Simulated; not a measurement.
Be16H: several calculations on one system

Part 1: Relaxation

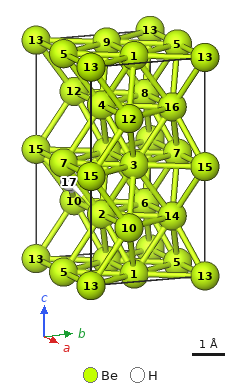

This is the input geometry for a relaxation of a defect cell of composition Be16H. Style: ball-and-stick. Shown: the cell of the calculation, slightly off an axis.

It is an interstitial H in hcp Be. The run prepares the start of a later molecular dynamics calculation, from a guessed geometry.

Computed with an electronic-structure code, DFT PBE, scalar-relativistic, plane waves, PAW.

Input
```yaml
crystal:
  lattice:
    - [-2.29, -3.966396, 0.0]
    - [3.435, -1.983198, 0.0]
    - [0.0, 0.0, 7.17686]
  atoms:
    - { symbol: Be, position: [0.75, 0.5, 0.0] }
    - { symbol: Be, position: [0.5, 0.3333333, 0.25] }
    - { symbol: Be, position: [0.75, 0.5, 0.5] }
    - { symbol: Be, position: [0.5, 0.3333333, 0.75] }
    - { symbol: Be, position: [0.5, 0.0, 0.0] }
    - { symbol: Be, position: [0.25, 0.8333333, 0.25] }
    - { symbol: Be, position: [0.5, 0.0, 0.5] }
    - { symbol: Be, position: [0.25, 0.8333333, 0.75] }
    - { symbol: Be, position: [0.25, 0.5, 0.0] }
    - { symbol: Be, position: [0.0, 0.3333333, 0.25] }
    - { symbol: Be, position: [0.25, 0.5, 0.5] }
    - { symbol: Be, position: [0.0, 0.3333333, 0.75] }
    - { symbol: Be, position: [0.0, 0.0, 0.0] }
    - { symbol: Be, position: [0.75, 0.8333333, 0.25] }
    - { symbol: Be, position: [0.0, 0.0, 0.5] }
    - { symbol: Be, position: [0.75, 0.8333333, 0.75] }
    - { symbol: H, position: [0.2482653, 0.1716221, 0.3742561] }
basis:
  ecutwfc: 420.0
kpoints:
  mp_grid: { grid: [4, 4, 3] }
hamiltonian:
  xc: pbe
scf:
  occupations: { method: fermi_dirac, width: 0.05 }
  lower_state_search: "off"
relax:
  f_tol: 0.08
  max_steps: 25
  adjacent_minimum: "off"
```

Run as
```bash
dft run input.yaml --threads 1 --pin off --max-ram 3072MiB --backend cpu --events-out ev --progress --plain --runs-dir out
```

**Where does the relaxation end?**

The largest moves, 0.054 Å, are those of Be7 and Be15. Be15 goes along [−2 −1 1]. Largest moves by element: Be 0.054 Å, H 0.007 Å. The cell stays as it was. Among the contacts that change: Be7–Be15 2.290 → 2.376 Å, Be7–Be15 (another image) 2.290 → 2.204 Å, Be2–Be10 2.290 → 2.374 Å, Be2–Be10 (another image) 2.290 → 2.206 Å. Over 2 accepted moves (4 points after the start) the energy falls by 99.1 meV per cell of the calculation. The largest force component goes from 0.53 to 0.023 eV/Å. The line search rejected the trial step at point 3 of the run, counted from 0. 1 step only repeated the SCF at the same geometry. Cost: 36 s on 1 thread of Arm Neoverse V2, on a shared host, peak memory 0.37 GiB.

History of the run:

| step | E − E(0), meV/atom | largest force component, eV/Å | note |
| --- | --- | --- | --- |
| 0 | 0.00 | 0.5342 |  |
| 1 | -4.32 | 0.2741 |  |
| 2 | -5.83 | 0.0231 |  |
| 3 | -5.51 | 0.1008 | rejected |
| 4 | -5.83 | 0.0231 | same geometry, SCF repeated |

The structure at the end:

```
CELL_PARAMETERS angstrom
-2.29000 -3.96640 0.00000
3.43500 -1.98320 0.00000
0.00000 0.00000 7.17686
ATOMIC_POSITIONS crystal
Be 0.74996 0.50383 0.99729
Be 0.50922 0.33765 0.24621
Be 0.74985 0.50499 0.50137
Be 0.50177 0.33465 0.74975
Be 0.50179 0.99892 0.00019
Be 0.25003 0.82541 0.24586
Be 0.50941 0.99533 0.50379
Be 0.24997 0.83818 0.75299
Be 0.24997 0.49567 0.99688
Be 0.99081 0.33780 0.24618
Be 0.25002 0.50897 0.50398
Be 0.99813 0.33461 0.74975
Be 0.99811 0.99896 0.00018
Be 0.74986 0.82843 0.24882
Be 0.99065 0.99519 0.50380
Be 0.74996 0.82959 0.75274
H 0.24876 0.17011 0.37448
```

The end point in the same view:

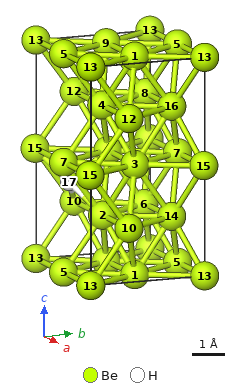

Limits of the set-up: the k-point mesh may be coarse for a cell with partly filled bands; the periodic images lie only 4.0 Å apart, so the values are limited by the cell's size.

Part 2: Dynamics

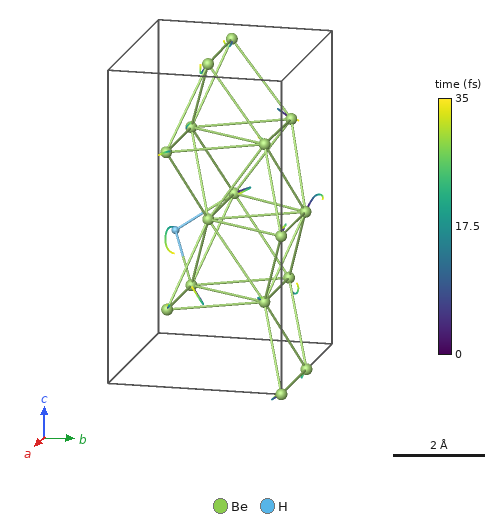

A Born-Oppenheimer molecular dynamics run of Be with an interstitial H (17 atoms in the cell), 35 fs long. Lines trace each atom's path, coloured by time; spheres stand at the starting positions. Seen slightly off an axis in the simulation cell.

These are results of DFT PBE, scalar-relativistic, plane waves, PAW, not measurements. Run with plane-wave cutoff 420 eV; k-point mesh 4 × 4 × 3; Fermi-Dirac smearing 0.05 eV; constant energy (NVE); velocities drawn for 3000 K; time step 0.5 fs.

**How do the atoms move?**

In the second half of the run the atoms are, in the root-mean-square, this far from where they began (common drift taken out): H 0.36 Å, Be 0.27 Å. The run lasts only 35 fs, too short to tell vibration from diffusion. The mean temperature in the second half is 1362 K (standard deviation 551 K). The first frame carries almost no forces, so kinetic energy first flows into potential energy: the temperature drops from 3000 to 312 K within 16 fs, and without a thermostat its mean stays below the start. The potential energy still changes at the end, so equilibrium isn't shown. The potential energy in the second half lies on average 199 meV per atom above the first frame.

Limits of the set-up: the k-point mesh may be coarse for a cell with partly filled bands; the periodic images lie only 4.0 Å apart, so the values are limited by the cell's size.

Part 3: Dynamics

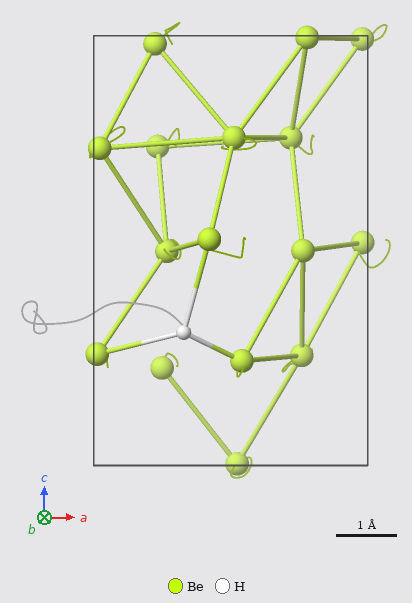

First-principles dynamics of Be with an interstitial H (17 atoms in the cell), 70 fs long. It starts from the last geometry of an earlier run, with fresh velocities. Lines trace each atom's path, in the colour of its element; spheres stand at the starting positions. Seen along the b axis in the simulation cell.

Theory: DFT PBE, scalar-relativistic, plane waves, PAW. Set-up: plane-wave cutoff 420 eV; k-point mesh 4 × 4 × 3; Fermi-Dirac smearing 0.05 eV; constant energy (NVE); velocities drawn for 2100 K; time step 0.5 fs.

Input
```yaml
crystal:
  lattice:
    - [-2.29, -3.966396, 0.0]
    - [3.435, -1.983198, 0.0]
    - [0.0, 0.0, 7.17686]
  atoms:
    - { symbol: Be, position: [0.7788755, 0.46892561, -0.00422376] }
    - { symbol: Be, position: [0.54104785, 0.34820209, 0.24334748] }
    - { symbol: Be, position: [0.76351812, 0.50111485, 0.49972737] }
    - { symbol: Be, position: [0.51147929, 0.34698496, 0.76257546] }
    - { symbol: Be, position: [0.52349898, -0.00598827, 0.00408058] }
    - { symbol: Be, position: [0.24992578, 0.86856735, 0.2269765] }
    - { symbol: Be, position: [0.422288, 0.06882788, 0.5261923] }
    - { symbol: Be, position: [0.23383683, 0.87778661, 0.74210587] }
    - { symbol: Be, position: [0.22417505, 0.4409414, -0.0190554] }
    - { symbol: Be, position: [0.0136243, 0.34538608, 0.25906459] }
    - { symbol: Be, position: [0.26741841, 0.53449739, 0.49837414] }
    - { symbol: Be, position: [0.02233182, 0.29885915, 0.73810663] }
    - { symbol: Be, position: [-0.02035376, -0.02746069, -0.00777924] }
    - { symbol: Be, position: [0.7587622, 0.82579264, 0.25617063] }
    - { symbol: Be, position: [-0.01900589, -0.0082935, 0.51872301] }
    - { symbol: Be, position: [0.71915387, 0.78205863, 0.76264925] }
    - { symbol: H, position: [0.32862733, 0.18781678, 0.30956144] }
basis:
  ecutwfc: 420.0
kpoints:
  mp_grid: { grid: [4, 4, 3] }
hamiltonian:
  xc: pbe
scf:
  occupations: { method: fermi_dirac, width: 0.05 }
  lower_state_search: "off"
md:
  timestep: 0.5
  n_steps: 140
  ensemble: nve
  temperature: 2100.0
  initial_velocities: maxwell_boltzmann
  seed: 815720
```

Run as
```bash
dft run input.yaml --threads 1 --pin off --max-ram 3072MiB --backend cpu --events-out ev --progress --plain --runs-dir out
```

How do the atoms move?

Root-mean-square distances from the starting positions over the second half, with the common drift of all atoms taken out: H 2.51 Å, Be 0.40 Å. The run lasts only 70 fs, too short to tell vibration from diffusion. Over the second half the temperature averages 1639 K (spread ±133 K). The potential energy in the second half lies on average 56.3 meV per atom above the first frame. The total energy stays between 0 and 0.36 meV per atom of its start. A straight-line fit has a slope that amounts to +0.011 meV per atom over 70 fs (under 0.1 % of the mean kinetic energy), and the ripple about it is 0.2 % of the kinetic energy's fluctuation. With a drift under 2 % and a ripple under 7 %, the integration is accurate.

Limits of the set-up: the k-point mesh may be coarse for a cell with partly filled bands; the periodic images lie only 4.0 Å apart, so the values are limited by the cell's size.

The run took 9.4 min on 1 thread of Arm Neoverse V2, with other jobs on the host, peak memory 0.46 GiB.
